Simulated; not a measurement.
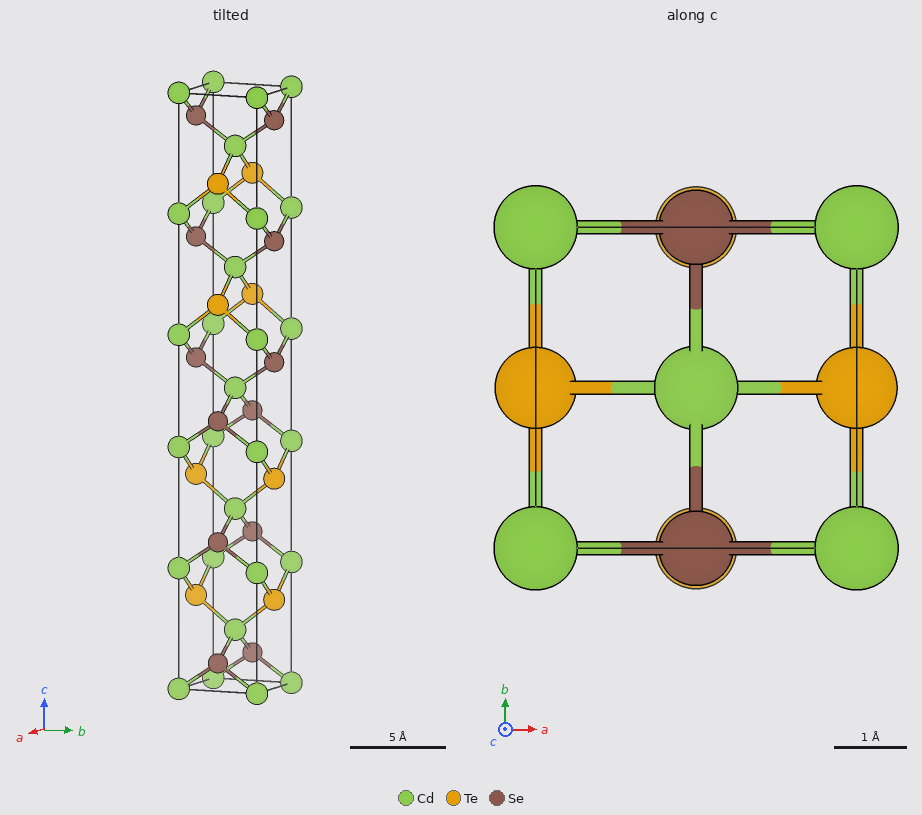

This ball-and-stick model is shown slightly off an axis and along the c axis. Thin lines show the conventional unit cell, with boundary atoms drawn in all their periodic places. Cell: a = 4.51 Å, b = 4.51 Å, c = 31.76 Å, α = 90.00°, β = 90.00°, γ = 90.00°.

The structure comes from a structure type filled with these elements by a generator (whether the compound takes this form wasn't checked). Earlier steps of the study, as a rule a relaxation of our own, may have changed the cell and positions, so they can lie some per cent off the listed ones. It was the input of a calculation with the program.

Describe the crystal.

Answer. Formula: Cd$_{5}$Te$_{2}$Se$_{3}$. It is body-centred tetragonal, space group I-4m2 (No. 119). In the cell are 10 Cd, 4 Te, 6 Se, which makes 2 formula units. Around each Te lie four Cd in a tetrahedral arrangement at about 2.8 Å. Se is coordinated by four Cd in a tetrahedral arrangement at about 2.7 Å. Cd takes three kinds of site: 4e with two Te and two Se in a tetrahedral arrangement (about 2.8 Å to Te, 2.7 Å to Se); 4e with two Te and two Se in a tetrahedral arrangement (about 2.8 Å to Te, 2.7 Å to Se); 2a with four Se in a tetrahedral arrangement at about 2.7 Å. The bonds build a three-dimensional framework.

Run with DFT PBE, scalar-relativistic, plane waves, PAW and these settings: plane waves up to 420 eV, k-points about 0.16 Å⁻¹ apart, Gaussian smearing of 0.02 eV, no spin polarisation.

What does the calculation say: metal or gapped?

Answer. A semiconductor at this level, with a gap of 0.39 eV, direct.

What does a Bader analysis give?

Answer. Cd +0.62 to +0.72 e; Te -0.52 e; Se -0.73 e.

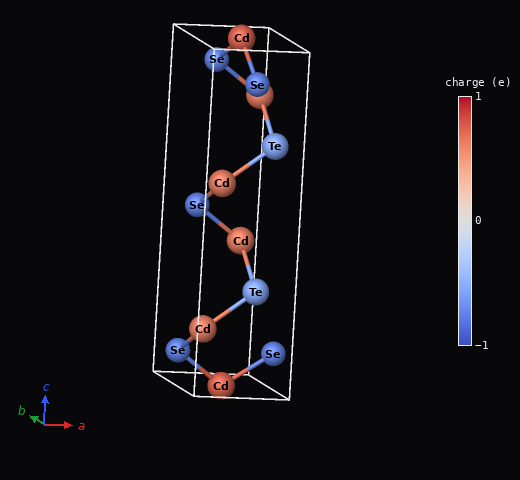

The atoms coloured by those charges. The run's cell of 10 atoms is drawn in a reduced setting, so axes and origin can differ from the first picture.

Is the structure in equilibrium?

Answer. Yes. All forces vanish to within 0.01 eV/Å. The pressure is 0.0 GPa, close to zero.

Cost: the PBE single point behind this (10 atoms in its input) needed 8.7 min of wall time on 4 threads of Intel Xeon Platinum 8375C (Ice Lake), with a peak memory of 5.9 GiB. Launch command: `dft run input.yaml --threads 4 --pin off --max-ram 8192MiB --backend cpu --events-out ev --progress --plain --runs-dir out`. The host was shared, so the time is rough. The program was a development build.
